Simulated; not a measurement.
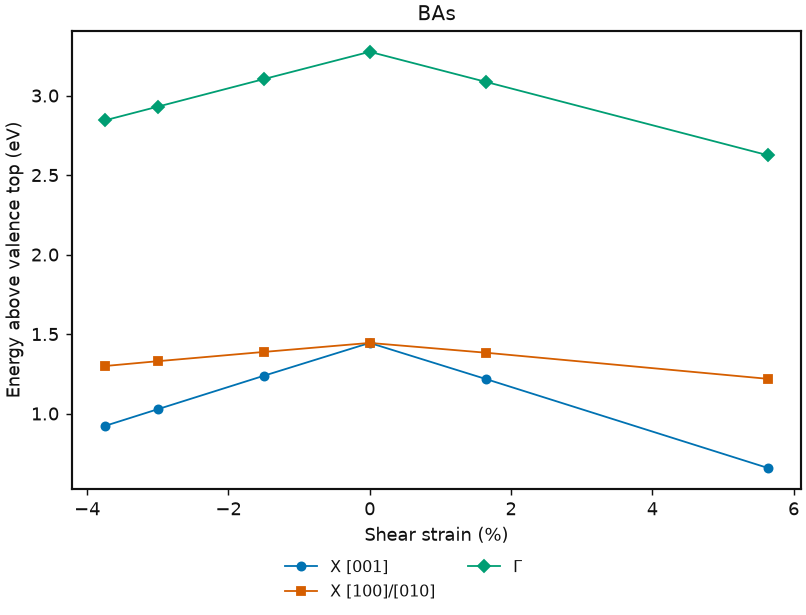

Lowest conduction level at each named k point, counted from the valence-band top at Γ.

System: zincblende BAs, space group F-43m, 2 atoms in the primitive cell, relaxed with r2SCAN; unstrained, cubic a = 4.784 Å. The cell is sheared in the xy plane (engineering strain), and the atoms are relaxed again with r2SCAN. Points keep the names of the unstrained cell; those that the strain makes unlike carry their directions on the cubic axes x, y, z. Method: PBE, built-in PAW set, no spin polarisation, no spin-orbit coupling, 10×10×10 k mesh, 420 eV cutoff, Fermi-Dirac smearing of 0.02 eV.

How does the strain split the X points of the conduction band?

Answer. Unstrained, the X points are equivalent. At +5.64 % the lowest conduction level is 0.66 eV at X [001] and 1.22 eV at X [100]/[010] above the valence top, a splitting of 0.56 eV, or 99 meV for each 1 % of strain on average.

The values:
```csv
strain,X [001] (eV),X [100]/[010] (eV),Γ (eV)
−3.75 %,0.92,1.30,2.84
−3 %,1.03,1.33,2.93
−1.5 %,1.24,1.39,3.10
0 %,1.44,1.44,3.28
+1.65 %,1.22,1.38,3.09
+5.64 %,0.66,1.22,2.62
```

The smallest gap over all k points computed is 0.91, 0.99, 1.11, 1.19, 1.10 and 0.66 eV in turn; it lies up to 0.26 eV under the lowest value plotted. The strain splits the threefold valence top at Γ, and levels count from its highest part. Spin-orbit coupling is left out, which matters for As. LDA, GGA and most meta-GGA functionals understate gaps.

Cost: 6 timed runs behind this (PBE single point; inputs of 2 atoms) took 0.72 to 4.7 s of wall time each (median 2.8 s), on 2 to 4 threads of Arm Neoverse N1 (where recorded). Some hosts were shared with other jobs. The program was a development build.
